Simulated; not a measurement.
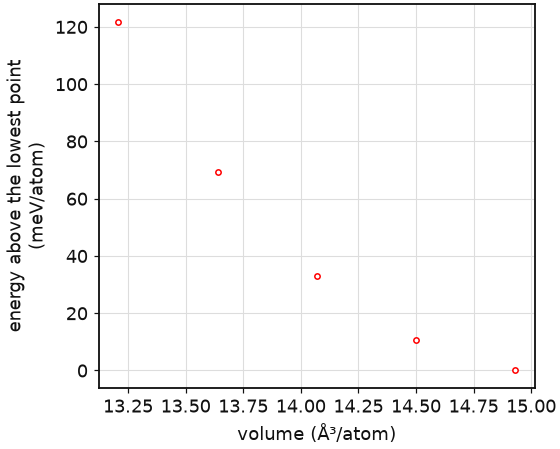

Caption: Energy above the lowest point against volume for SmO, space group Fm-3m (No. 225) (one of a set of cubic test structures, which need not be the stable phase).

The energy above the lowest point falls from 122 meV/atom at volume 13.21 Å³/atom to 0 meV/atom at 14.93 Å³/atom.

Method: equation of state of a cubic crystal from periodic Kohn-Sham density functional theory without spin; pressure of the converged LAPW basis (development build). Level: r2SCAN.

```
                setting                   value
         structure type               rock salt
          atoms in cell                       2
     space group number                     225
       lattice centring  face-centred primitive
                 k mesh                12×12×12
      occupation method             Fermi–Dirac
       occupation width                  0.1 eV
               datasets       all-electron LAPW
      density tolerance                1e-09 eV
                  bands                      29
                nucleus                   point
search for lower states                 default
```

Note: open f shell treated without spin; open f shell, state may not be the lowest; the volumes run don't bracket the minimum of the energy, so any equilibrium value is extrapolated.
